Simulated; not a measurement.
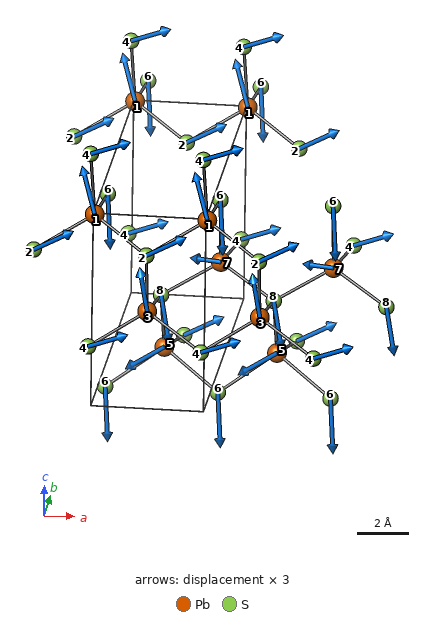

A relaxation of crystalline PbS (built on the BP-216 type type). The starting structure is drawn; blue arrows show the displacements (the part carried along by the change of the cell is left out), magnified 3 times.

Style: ball-and-stick. Shown: the cell of the calculation, reduced to other axes, repeated 2 × 1 × 1 with one cell outlined, from a free direction. Lengths and directions refer to the drawn axes.

Case: shaken.

The calculation used DFT, PBEsol, plane waves, PAW. Settings: plane-wave cutoff 420 eV; k-point mesh 6 × 6 × 6; occupations fermi dirac; smearing width 0.05 eV; no spin polarisation; cell and atoms relaxed; force threshold 0.01 eV/Å; at most 120 steps.

**What happened in the run?**

After 19 accepted moves (23 points after the start) the energy has fallen by 184 meV per atom. The largest force component goes from 1.1 to 0.0035 eV/Å. Pressure: 1.34 GPa at the start and 0.01 GPa at the end. The line search rejected the trial steps at points 14, 18 of the run, counted from 0. At 2 points the geometry stayed and the basis and grid were re-selected for the new cell (energy shift of 0.6 meV per atom at most each time). S6 moves most relative to the cell: 0.76 Å roughly along [1 0 −2]. By element the largest moves are S 0.76 Å, Pb 0.69 Å. The volume changes by −22.4 %, with a 4.567 → 3.854 Å (−15.6 %), b 7.914 → 7.636 Å (−3.5 %), c 7.987 → 8.567 Å (+7.3 %), α 71.1° → 70.1°, β 89.2° → 64.1°, γ 88.6° → 76.0°. Near-neighbour distances that change, for instance: Pb1–S4 5.396 → 3.162 Å, S6–Pb7 5.333 → 3.162 Å, S2–Pb3 5.228 → 3.162 Å, Pb5–S8 5.217 → 3.162 Å. Bond angles that change, for instance: Pb7–S8–Pb7 111.7° → 82.0°, S8–Pb7–S8 111.7° → 82.0°, S2–Pb1–S4 111.1° → 82.1°. The space group (tolerance 0.01 Å) goes from P1 (No. 1) to Cc (No. 9).

Run time: the PBEsol relaxation behind this (8 atoms in its input) needed 20 min of wall time on 2 threads of Arm Neoverse V2, with a peak memory of 1.4 GiB. Launch command: `dft run input.yaml --threads 2 --pin off --max-ram 2211MiB --backend cpu --events-out ev --progress --plain --runs-dir out`. The host was shared, so the time is rough. The program was a development build.
